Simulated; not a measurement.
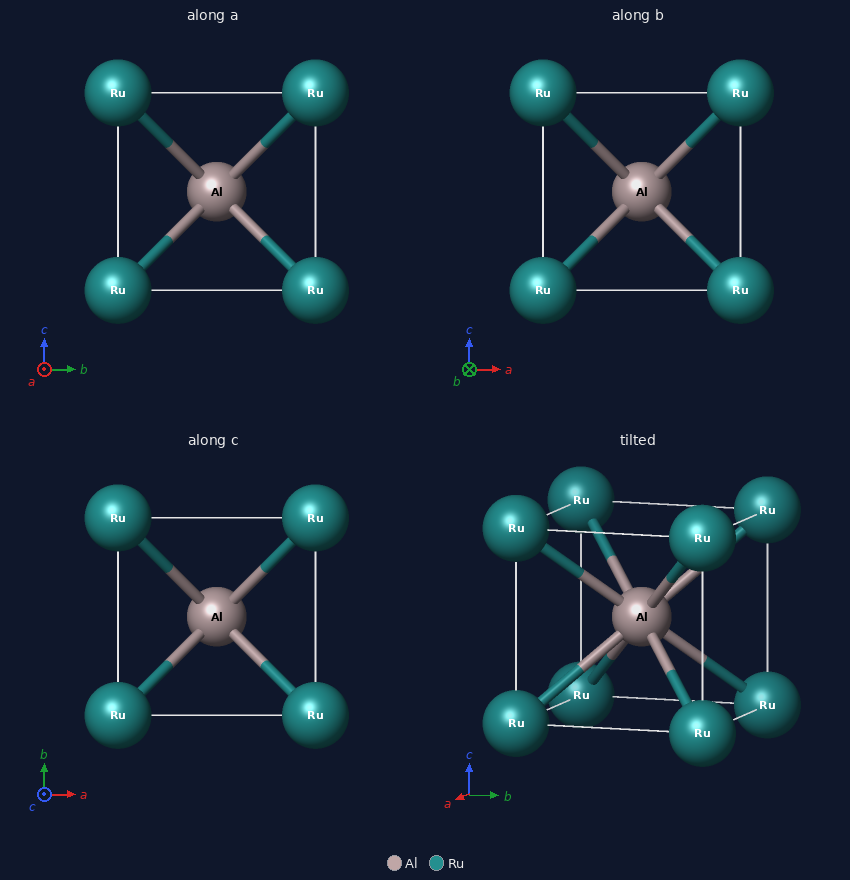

We look at a ball-and-stick model of the crystal along the a axis, along the b axis, along the c axis and slightly off an axis. The conventional unit cell is outlined; an atom on or near a face, edge or corner is repeated at each equivalent position.

Lattice parameters: a = 3.0037 Å, b = 3.0037 Å, c = 3.0037 Å, α = 90.000°, β = 90.000°, γ = 90.000°.

### Set out the cell and atoms as a CIF with its space group and independent sites.

```cif
data_structure
_symmetry_space_group_name_H-M 'P m -3 m'
_symmetry_Int_Tables_number 221
_cell_length_a 3.0037
_cell_length_b 3.0037
_cell_length_c 3.0037
_cell_angle_alpha 90.000
_cell_angle_beta 90.000
_cell_angle_gamma 90.000
_cell_volume 27.10
loop_
_atom_site_label
_atom_site_type_symbol
_atom_site_symmetry_multiplicity
_atom_site_Wyckoff_symbol
_atom_site_fract_x
_atom_site_fract_y
_atom_site_fract_z
_atom_site_occupancy
Al1 Al 1 b 0.5000 0.5000 0.5000 1
Ru1 Ru 1 a 0.0000 0.0000 0.0000 1
```

The structure was taken from a structure type filled with these elements by a generator (whether the compound takes this form wasn't checked). Earlier steps of the study may have refined or changed the cell and positions. It was the input of a calculation with the program.

At this level of theory the cell isn't at rest (stretched, at -5 GPa), so its distances can differ from those at equilibrium, the more so the softer the solid.

Run time: the r2SCAN single point behind this (2 atoms in its input) took 37 s (wall time) on one thread of Arm Neoverse V1, with a peak memory of 0.43 GiB. Command: `dft run input.yaml --threads 1 --pin off --max-ram 2048MiB --backend cpu --events-out ev --progress --plain --runs-dir out`. The host was shared, so the time is rough. The program was a development build.
